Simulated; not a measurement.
Wannier-function calculation, with input and output: AlGaP2

AlGaP2 (R3m, 4 atoms in the cell), computed with maximally localised Wannier functions of r2SCAN bands, plane waves, PAW, no spin polarisation.

The structure was built on a prototype by a generator; it need not be a known phase. The geometry comes from this level: r2SCAN. It belongs to a series of runs on one base structure; here: cation s and anion p, disentangled. Figures and captions count atoms from 1; the log counts them from 0 in places.

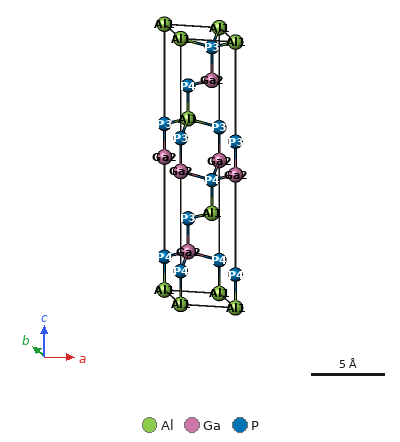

*The structure as given in the input (ball-and-stick view of the cell 3 times as large as that of the calculation, set on its symmetry axes, seen slightly off an axis; atoms are numbered from 1 in the order of the input). An atom can appear more than once, as a periodic image.*

### The input
```yaml
crystal:
  lattice:
    - [1.9325469429, 1.1157564977, 6.3113310738]
    - [-1.9325469429, 1.1157564977, 6.3113310738]
    - [0.0, -2.2315129954, 6.3113310738]
  atoms:
    - { symbol: Al, position: [1.0001862369, 0.0001862369, 0.0001862369] }
    - { symbol: Ga, position: [0.4998881682, 0.4998881682, 0.4998881682] }
    - { symbol: P, position: [0.3749047532, 0.3749047532, 0.3749047532] }
    - { symbol: P, position: [0.8750208418, 0.8750208418, 0.8750208418] }
kpoints:
  mp_grid: { grid: [6, 6, 6] }
  band_path:
    path:
      - [[0.0, 0.0, 0.0], [-0.5, -0.5, -0.5], [-0.5, -0.1875022500597, -0.8124977499403]]
      - [[-0.1875022500597, 0.1875022500597, -0.5], [2.691756552473e-16, 3.751941446294e-16, -0.5], [0.0, 0.0, 0.0], [1.753205466929e-16, 0.3437511250298, -0.3437511250298]]
      - [[-0.3437511250298, 3.601525558012e-16, -0.6562488749702], [-0.5, 2.301067143401e-16, -0.5], [0.0, 0.0, 0.0]]
    npoints: 10
hamiltonian:
  xc: r2scan
scf:
  occupations: { method: fixed }
  n_extra_bands: 8
output:
  forces: false
  stress: false
  eigenvalues: true
  wannier:
    kmesh: [6, 6, 6]
    projections:
      - { species: Ga, l: s, shell: 4 }
      - { species: Al, l: s, shell: 3 }
      - { species: P, l: p, shell: 3 }
    minimise: true
    write_hr: true
    conv_tol: 1.0e-08
    max_iter: 3000
    disentanglement: { window: [-4.16, 19.73], frozen_window: [-1.16, 8.53] }
  write_density: true
  write_potential: true
  elf: true
  volumetric_format: npy
```

### File wannier.win
```
! dft wannier90 interface
! projections by site (counted from 0) and shell: 1 4S, 0 3S, 2 3P, 3 3P
! states of the run's bands (counted from 1): 1-30
num_bands = 30
num_wann  = 8
num_iter  = 2000
conv_tol = 1e-8
conv_window = 5
dis_win_min = -4.16
dis_win_max = 19.73
dis_froz_min = -1.16
dis_froz_max = 8.53
dis_num_iter = 10000
guiding_centres = true
ws_search_size = 3 2 2
write_hr = true

begin unit_cell_cart
Ang
       1.9325469428957536        1.115756497702452             6.3113310738
      -1.9325469428957536        1.115756497702452             6.3113310738
                      0.0       -2.231512995404903             6.3113310738
end unit_cell_cart

begin atoms_frac
Al              1.0001862369             0.0001862369             0.0001862369
Ga              0.4998881682             0.4998881682             0.4998881682
P               0.3749047532             0.3749047532             0.3749047532
P               0.8750208418             0.8750208418             0.8750208418
end atoms_frac

mp_grid = 6 6 6
```

Machine: 4 threads of Arm Neoverse V1, 24 GiB of memory available, shared host.

Command:
```bash
dft run input.yaml --threads 4 --pin off --max-ram 3686MiB --backend cpu --events-out ev --progress --plain --runs-dir out
```

### Log
```
basis.fft_grid_basis auto: the FFT boxes are laid along the combinations [[1, -1, 0], [0, 1, 0], [0, -1, 1]] of the cell's own vectors, 3.865, 6.694 and 3.865 Å long. The dense box has 30×50×30 points. Along the cell's own vectors, as sized, it would have 50×50×50, 2.78 times as many. Of the 6 symmetry operations that the crystal satisfies within crystal.symmetry.tolerance (time reversal apart; of a slab, those that keep its plane) the dense box along the cell's own vectors carries 6, and the one as laid loses 4 of those. basis.fft_grid_basis: typed keeps the cell's own vectors: state it where this run's energies or levels are differenced outside the engine with another run's, or held beside a run that keeps those vectors. Those combinations have planes normal to reciprocal vector 3, as the cell's own vectors have. Each planar average written beside output.write_density, output.write_potential has a row for each plane of the box: 30. The volumetric files lie along those combinations, not along the cell's own vectors: a cube or XSF file states them, and fields.json those of NumPy files.
scf.n_extra_bands = 8 over 13 filled bands (N_el = 26.0): the run solves 21 bands
Engine: dft, aarch64-unknown-linux-gnu
Pseudopotentials: kind: paw
Pseudopotential: Al, paw, valence charge 3, recommended cutoff 500 eV (meta_gga), Al.paw
Pseudopotential: Ga, paw, valence charge 13, recommended cutoff 500 eV (meta_gga), Ga.paw
Pseudopotential: P, paw, valence charge 5, recommended cutoff 500 eV (meta_gga), P.paw
Functional definition: r2SCAN
  parameter k0 = 0.174
  parameter k1 = 0.065
  parameter a1 = 4.9479
  exchange = r2scan_x(k0 = k0, k1 = k1, a1 = a1)
  correlation = r2scan_c
Crystal: 4 atoms, lattice volume = 81.653 Å³
Basis set: ecut = 500 eV, 2093 PW (Γ), FFT grids on a1−a2, a2, −a2+a3, exchange–correlation on 120×200×120 points (64 copies of the dense FFT grid, shifted against one another)
Bands: 21, of which v1, the nominal top of the filled ones, is band 13 counted from 1 (12 counted from 0)
Symmetry: 6 space group operations
Space group: R3m (ITA 160), of the structure as read, at distance tolerance 4.3e-5 Å
k-points: 32 of 216 (time reversal used)
Non-local potential: Al, projectors of the file, l = 0: 2, l = 1: 2, l = 2: 1
Non-local potential: Ga, projectors of the file, l = 0: 2, l = 1: 2, l = 2: 3, l = 3: 1
Non-local potential: P, projectors of the file, l = 0: 2, l = 1: 2, l = 2: 2
PAW form: soft (Blöchl's): semilocal exchange-correlation on the pseudo side does not see the compensation charge
PAW frozen core: Al, regenerated for the run's functional (the file was generated under x = pbe(κ = 0.804, μ = 0.2195149727645171), c = pbe(β = 0.06672455060314922))
PAW frozen core: Ga, regenerated for the run's functional (the file was generated under x = pbe(κ = 0.804, μ = 0.2195149727645171), c = pbe(β = 0.06672455060314922))
PAW frozen core: P, regenerated for the run's functional (the file was generated under x = pbe(κ = 0.804, μ = 0.2195149727645171), c = pbe(β = 0.06672455060314922))
PAW one-centre angular grid: Al, 302 points (default); XC on 160 Gauss nodes
PAW one-centre angular grid: Ga, 590 points (default); XC on 160 Gauss nodes
PAW one-centre angular grid: P, 302 points (default); XC on 160 Gauss nodes
Initial density: superposition of atomic densities (neutral atoms: chi_scale 0, normalization atom), corrected by the library's trained network
Initial wavefunctions: pseudopotential atomic-orbital guess
Functional: x = r2scan, c = r2scan; τ floored in thin density (d = 2e-4 eV/Å³)
SCF iter   1: F=—  HF=-5851.491191 eV  |F-HF|=—  |Δ(HF+E_count)|=         —  Δρ=6.40e-3  dr2=2.20e-2  dr2_τ=2.03e-2  ethr=1.77e-3  ⟨swp⟩=5.1  Hψ=3052  notcnv=0  defer=181
preconditioner: auto → none  [insulator: Δε(μ)=1.844 eV  Ē_g=14.601 eV  n_scr=16 (ndim 8)  ℏωp=21.0 eV  f_vac=0.000  ε∞_Penn≈3.1]
SCF iter   2: F=—  HF=-5851.531301 eV  |F-HF|=—  |Δ(HF+E_count)|=   4.01e-2  Δρ=2.23e-3  dr2=6.30e-3  dr2_τ=1.08e-4  ethr=8.45e-5  ⟨swp⟩=3.0  Hψ=1465  notcnv=0  defer=192
SCF iter   3: F=—  HF=-5851.529442 eV  |F-HF|=—  |Δ(HF+E_count)|=   1.86e-3  Δρ=1.56e-3  dr2=1.30e-3  dr2_τ=1.75e-5  ethr=2.42e-5  ⟨swp⟩=2.5  Hψ=1089  notcnv=0  defer=192
SCF iter   4: F=—  HF=-5851.529937 eV  |F-HF|=—  |Δ(HF+E_count)|=   4.94e-4  Δρ=7.31e-4  dr2=1.34e-3  dr2_τ=1.01e-5  ethr=5.01e-6  ⟨swp⟩=3.9  Hψ=1279  notcnv=0  defer=192
SCF iter   5: F=—  HF=-5851.529632 eV  |F-HF|=—  |Δ(HF+E_count)|=   3.04e-4  Δρ=1.42e-4  dr2=2.05e-5  dr2_τ=1.69e-7  ethr=5.01e-6  ⟨swp⟩=2.0  Hψ=813  notcnv=0  defer=188
SCF iter   6: F=—  HF=-5851.529627 eV  |F-HF|=—  |Δ(HF+E_count)|=   5.73e-6  Δρ=4.83e-5  dr2=2.22e-6  dr2_τ=3.01e-8  ethr=7.89e-8  ⟨swp⟩=2.0  Hψ=1071  notcnv=0  defer=178
SCF iter   7: F=—  HF=-5851.529627 eV  |F-HF|=—  |Δ(HF+E_count)|=   2.70e-9  Δρ=1.12e-5  dr2=1.44e-7  dr2_τ=2.79e-9  ethr=8.56e-9  ⟨swp⟩=2.3  Hψ=844  notcnv=0  defer=178
SCF iter   8: F=-5851.529627 eV  HF=-5851.529627 eV  |F-HF|=5.31e-9  |Δ(HF+E_count)|=   4.15e-8  Δρ=2.55e-6  dr2=9.85e-9  dr2_τ=3.07e-10  ethr=3.85e-10  ⟨swp⟩=10.4  Hψ=3815  notcnv=0
SCF 1 converged in 8 iterations: F = -5851.529627 eV  dr2 = 9.85e-9
  greatest PAW one-centre occupation: 0.993 electrons in one spin orbital (limit 2), on the Ga atom at site 1 (counted from 0), in its partial waves of l = 2
```

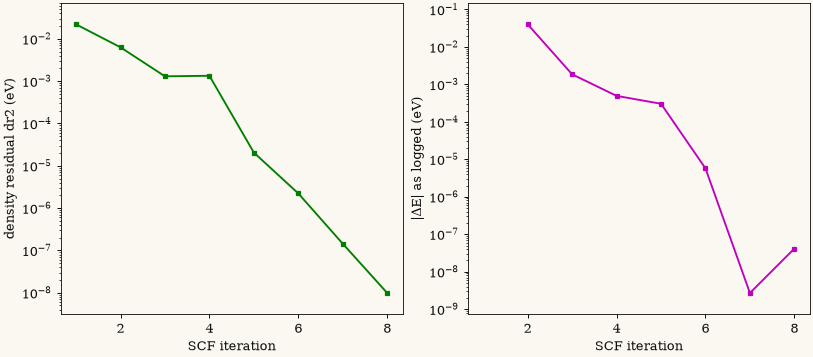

*Convergence of the self-consistent field: density residual dr2 and size of the energy change against the SCF iteration.*

The residual falls almost steadily, with no more than small rises.

```
NSCF: frozen V_eff on 73 k-points
NSCF: frozen V_eff on 34 k-points
the Wannier pass solved 34 of the 216 points of its mesh, and has the states at the others by symmetry: states obtained by the crystal's operations at points that were solved too leave a residual of 2.55e-13 eV (read by the count's bands and the next), within 5.56e-6 eV
NSCF: frozen V_eff on 34 k-points
the Wannier pass solved 34 of the 216 points of its mesh, and has the states at the others by symmetry: states obtained by the crystal's operations at points that were solved too leave a residual of 4.33e-13 eV (read by the count's bands and the next), within 5.56e-6 eV
NSCF: frozen V_eff on 34 k-points
the Wannier pass solved 34 of the 216 points of its mesh, and has the states at the others by symmetry: states obtained by the crystal's operations at points that were solved too leave a residual of 4.82e-13 eV (read by the count's bands and the next), within 5.56e-6 eV
SCF converged after 8 iterations
Free energy (F): -5851.529627 eV
Harris-Foulkes:  -5851.529627 eV  (|F-HF|=5.31e-9)
Internal energy: -5851.529627 eV  (E = F + TS)
E sigma→0 (E₀):  -5851.529627 eV
Fermi energy:    5.838833 eV
--- Per-component energies (eV) ---
  E_band       = -74.511308
  E_kinetic    = 279.403953
  E_local      = -2656.111995  (includes V_loc(G=0)·N_el)
  E_nonlocal   = 503.979423
  E_hartree    = 1227.158113
  E_xc         = -216.561551
  E_vxc        = -221.368782  (∫ρ·V_xc dr)
  E_paw        = -3629.153380  (= ΣΔE_a)
  E_vpaw       = -444.804884  (= ΣTr[D̂ρ^β])
  E_aug_tail   = -0.000041  (compensation charges beyond the density's cutoff)
  E_vtau       = 10.075924  (kinetic-family band-sum trace: ∫τ·v_τ [+ j·A + Jᵃ·Aᵃ] dr)
  E_ewald      = -1359.349286
  E_core_change = -0.894862  (= ΣΔE_core)
  E_smearing   = -0.000000  (= −TS)
  E_closure    = 0.000000  (closes the sum)
  Σ components = -5851.529627   (vs F -5851.529627, Δ=0.00e0)
--- Band table (eV; the first three rows and the last of 32) ---
  k-point 0: bands = ["-8.9739", "-8.9122", "-8.9122", "-8.8192", "-8.8192", "-6.6641", "-4.6898", "-0.4087", "4.8272", "4.8272", "5.8143", "5.8388", "5.8388", "8.1317", "9.3483", "10.3748", "10.3748", "10.3822", "10.9435", "10.9435", "14.7047"]
  k-point 1: bands = ["-8.9751", "-8.9192", "-8.9027", "-8.8242", "-8.8176", "-6.3452", "-4.4906", "-0.1697", "3.2881", "4.0730", "4.5121", "5.2677", "5.3917", "9.1554", "9.8849", "10.2615", "11.1197", "11.2553", "11.5447", "11.9165", "14.0630"]
  k-point 2: bands = ["-8.9927", "-8.9167", "-8.8863", "-8.8332", "-8.8115", "-5.4692", "-4.1042", "0.0121", "1.7924", "1.9516", "4.0470", "4.2441", "4.4265", "8.8006", "9.3050", "10.8864", "11.9718", "12.5302", "12.5731", "13.8261", "13.9834"]
  k-point 31: bands = ["-8.9758", "-8.9122", "-8.9122", "-8.8191", "-8.8191", "-6.1084", "-5.6880", "1.9389", "2.5554", "5.0884", "5.0884", "5.4169", "5.4169", "8.6057", "9.3758", "11.0616", "11.0616", "11.1967", "11.1967", "12.7591", "13.3114"]
Wannier search: line search 1 of at most 3000: gauge-dependent spread (as the search counts it) 15.1965448 Å², largest recent change 1.1e1 Å² and fall left 7.8e0 Å² against conv_tol 1.0e-8 Å², 0 stops escaped
WARN: [file] by an estimate from the overlaps, the levels of the selected subspace lie 0.020 eV from the frozen bands on average, midway between mesh points. Up to 0.02 eV counts as a good interpolation. More projections, another frozen window or a finer output.wannier.kmesh can bring them closer
WARN: [file] 134 periodic images of 134 elements of H(R) lie 4.88e-4 to 1.95e-3 Å beyond their element's nearest image, near the 9.77e-4 Å window within which an element is shared among its images; whether they share it moves the interpolated H(k) by 3.5e-2 eV (Frobenius norm, root mean square over the Brillouin zone); at the model's own mesh points H(k) does not change
```

### File rho_z.tsv
```
# z_ang	rho[e/angstrom^3]
# format = dft-planar-average/11
# lattice	1.932546943	1.115756498	6.311331074
# lattice	-1.932546943	1.115756498	6.311331074
# lattice	0.000000000	-2.231512995	6.311331074
# sites	4
# site	13	1.932546943	1.115756498	6.314857282
# site	31	0.000000000	0.000000000	9.464879188
# site	15	0.000000000	0.000000000	7.098444056
# site	15	0.000000000	0.000000000	16.567638687
0.000000	1.851552e-1
0.223141	1.892413e-1
0.446281	1.931837e-1
0.669422	1.973935e-1
0.892562	2.025737e-1
1.115703	2.086646e-1
1.338844	2.147442e-1
1.561984	2.201380e-1
1.785125	2.258082e-1
2.008265	2.357654e-1
2.231406	2.594627e-1
2.454546	3.154760e-1
2.677687	4.277895e-1
2.900828	5.993080e-1
3.123968	7.743218e-1
3.347109	8.526405e-1
3.570249	7.804296e-1
3.793390	6.102904e-1
4.016531	4.417003e-1
4.239671	3.302210e-1
4.462812	2.728274e-1
4.685952	2.451882e-1
4.909093	2.288630e-1
5.132234	2.157577e-1
5.355374	2.038909e-1
5.578515	1.936254e-1
5.801655	1.857756e-1
6.024796	1.810609e-1
6.247936	1.797887e-1
6.471077	1.815435e-1
```

### File v_z.tsv
```
# z_ang	v_es[eV]	v_tot[eV]
# format = dft-planar-average/11
# xc	r2scan
# density_cutoff_ev	2000
# datasets	Al=:simpson_from_first_knot:soft:shift=0	Ga=:simpson_from_first_knot:soft:shift=0	P=:simpson_from_first_knot:soft:shift=0
# lattice	1.932546943	1.115756498	6.311331074
# lattice	-1.932546943	1.115756498	6.311331074
# lattice	0.000000000	-2.231512995	6.311331074
# sites	4
# site	13	1.932546943	1.115756498	6.314857282
# site	31	0.000000000	0.000000000	9.464879188
# site	15	0.000000000	0.000000000	7.098444056
# site	15	0.000000000	0.000000000	16.567638687
0.000000	2.748216e0	-6.734868e0
0.223141	3.447149e0	-6.102233e0
0.446281	4.075815e0	-5.532987e0
0.669422	4.505136e0	-5.098309e0
0.892562	4.634578e0	-4.956220e0
1.115703	4.453273e0	-5.152309e0
1.338844	4.030200e0	-5.565201e0
1.561984	3.423047e0	-6.173877e0
1.785125	2.711230e0	-6.912267e0
2.008265	2.016467e0	-7.650977e0
2.231406	1.454732e0	-8.263596e0
2.454546	1.108058e0	-8.668584e0
2.677687	1.013666e0	-8.846711e0
2.900828	1.179292e0	-8.737847e0
3.123968	1.591420e0	-8.367742e0
3.347109	2.202153e0	-7.807367e0
3.570249	2.917174e0	-7.137588e0
3.793390	3.607181e0	-6.492274e0
4.016531	4.133748e0	-5.946384e0
4.239671	4.372519e0	-5.643830e0
4.462812	4.281855e0	-5.669409e0
4.685952	3.919748e0	-5.925282e0
4.909093	3.369300e0	-6.338280e0
5.132234	2.720326e0	-6.834298e0
5.355374	2.081487e0	-7.339710e0
5.578515	1.580926e0	-7.753019e0
5.801655	1.327871e0	-7.977844e0
6.024796	1.349297e0	-7.997348e0
6.247936	1.622067e0	-7.767028e0
6.471077	2.107865e0	-7.319203e0
```

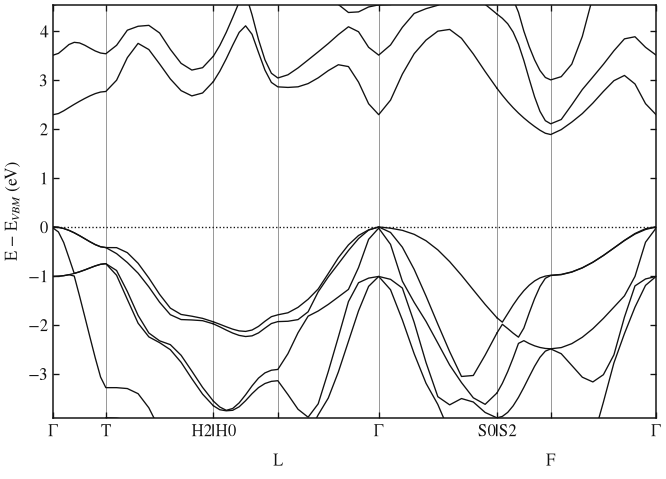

*Band structure along Γ–T–H2|H0–L–Γ–S0|S2–F–Γ, with energies from the valence-band top.*

There is a gap of 1.89 eV on this path, indirect, from Γ to F.

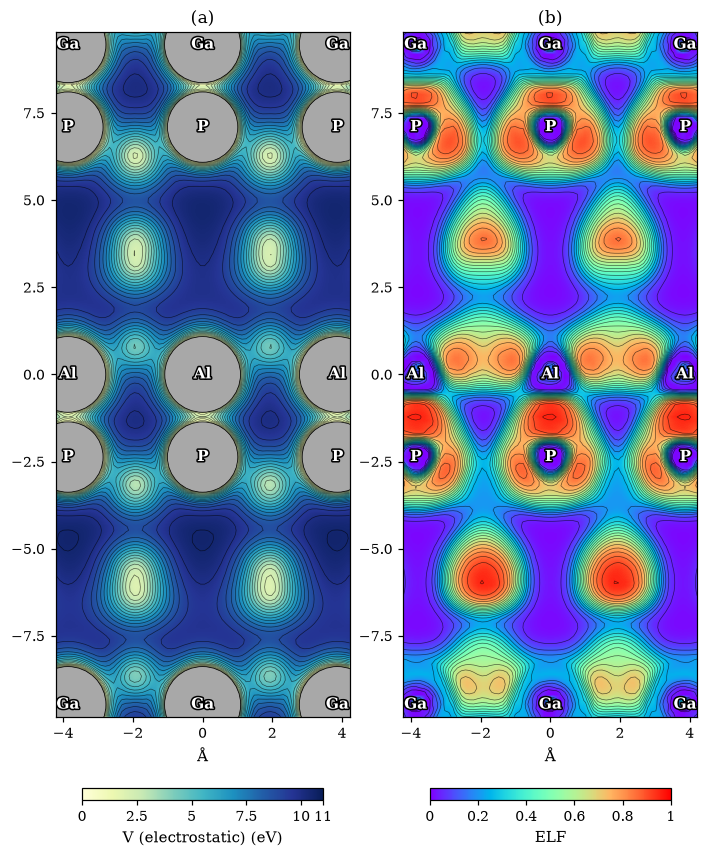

*(a) electrostatic potential (local pseudopotential plus Hartree) felt by an electron; (b) ELF on the (100) plane of the conventional cell. Grey discs, where drawn, cover atomic cores.*

The section cuts through Al, Ga and P sites. Al–P (2.37 Å): the ELF peaks at about 0.95 between the atoms, as expected for localised, shared-pair bonding. Outside the cores the potential energy rises away from the atoms and is highest about 2.3 Å from the nearest atoms; outside the discs it spans about 10 eV, and its zero is arbitrary. The fields are those of the smooth PAW valence density.

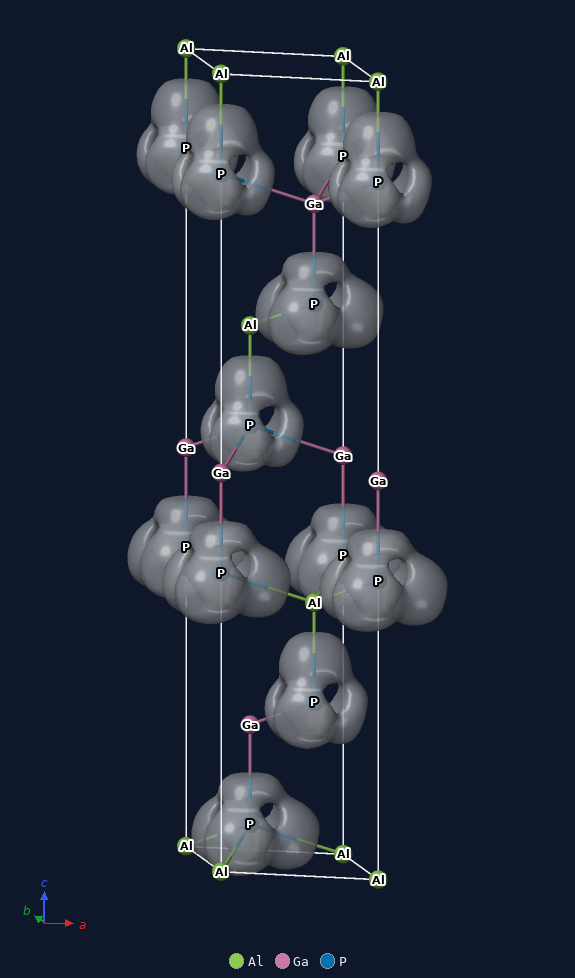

*Isosurface of the electron localisation function at 0.75 (grey), seen slightly off an axis. Only the valence region is drawn (cores and ρ < 0.01 e/Å³ removed). Sticks mark near contacts. The outline is the cell set on symmetry axes.*

Profiles from the grid: Al–P (2.37 Å): the ELF peaks at about 0.95 between the atoms, which marks a shared electron pair. Ga–P (2.37 Å): the ELF peaks at about 0.90 between the atoms (a covalent bond).

### Summary

```csv
quantity,value
outcome,converged
space group (tolerance 0.01 Å),R3m (160)
electrons treated,26
free energy,−5851.5296 eV
total spread of the Wannier functions,28.270 Å²
Fermi energy,5.839 eV
gap on the k-point mesh,1.89 eV
wall time,20 s (CPU time 76 s)
peak memory,0.77 GiB
```
